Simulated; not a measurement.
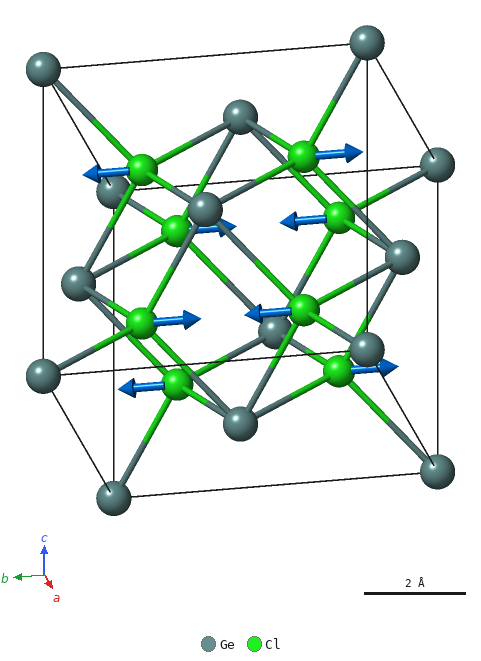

One vibrational mode of solid GeCl$_{2}$ (a generated structure) at the zone centre. Displacements are drawn as blue arrows; their common scale and sign are arbitrary. Style: ball-and-stick. Shown: the conventional cell (4 times the calculation's cell), from a free direction. Lengths and directions refer to the drawn axes.

Computed with an electronic-structure code, DFT PBE, scalar-relativistic, plane waves, PAW. Settings: plane-wave cutoff 420 eV; k-point mesh 6 × 6 × 6; occupations fixed; no spin polarisation.

Frequencies are those without the non-analytic (LO–TO) term.

Question: Describe the mode and give its frequency.

Answer: This is the T₂g mode (triply degenerate; one member of the set is drawn) at 186 cm⁻¹, the highest optical level (1 lower level is imaginary, so the structure is unstable), Raman-active by symmetry. The Ge atoms stay at rest; all motion is along b; atoms of one kind move against one another, with no net shift of their sublattice.

Timing: the PBE phonon run behind this took 1.8 min of wall time on one thread of Arm Neoverse V1, with a peak memory of 0.58 GiB. The host was shared, so the time is rough. The program was a development build.
